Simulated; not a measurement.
TiTe$_{2}$

Input

```
crystal:
  lattice:
    - [1.841564132, 1.0632275473, 6.7565751798]
    - [-1.841564132, 1.0632275473, 6.7565751798]
    - [0.0, -2.1264550947, 6.7565751798]
  atoms:
    - { symbol: Ti, position: [0.0, 0.0, 0.0] }
    - { symbol: Te, position: [0.2476597401, 0.2476597401, 0.2476597401] }
    - { symbol: Te, position: [0.7523402599, 0.7523402599, 0.7523402599] }
kpoints:
  mp_grid: { grid: [8, 8, 8] }
hamiltonian:
  xc: r2scan
  dispersion: rvv10
scf:
  occupations: { method: fermi_dirac, width: 0.03 }
relax:
  f_tol: 0.01
  cell: {}
  max_steps: 120
output:
  write_density: true
  write_potential: true
  elf: true
  volumetric_format: npy
```

Launched as:

```sh
dft run input.yaml --threads 2 --pin off --max-ram 2211MiB --backend cpu --events-out ev --progress --plain --runs-dir out
```

Below, planes, directions and counts refer to the conventional cell (a = 3.77 Å, b = 3.77 Å, c = 20.62 Å, α = 90.00°, β = 90.00°, γ = 120.00°).

The fields are those of the run's last geometry, not of the input's.

Space group R-3m; started from the CdCl2 (3R octahedral) bulk prototype, which need not be the ambient phase; computed without spin polarisation.

Level of theory: DFT, r2SCAN+rVV10, plane waves, PAW.

### Predict the valence pseudo-density and electron localisation function between the atoms.

Ti–Te (2.77 Å): the density is about 0.37 e/Å³ at the midpoint; the ELF peaks at about 0.70 in the valence shell of Te, 1.3 Å from its nucleus, and is about 0.65 at the midpoint.

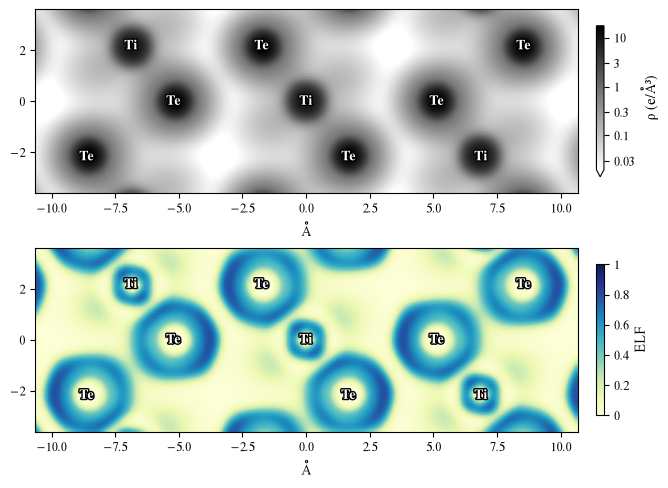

Computed valence pseudo-density and electron localisation function on the (110) plane of the conventional cell, in this order. 

The density is the valence pseudo-density of a PAW calculation; it isn't the true density close to the nuclei.

Timing: the r2SCAN+rVV10 relaxation behind this (3 atoms in its input) needed 95 s of wall time on 2 threads of Arm Neoverse V1, with a peak memory of 0.78 GiB. The host was shared, so the time is rough. The program was a development build.
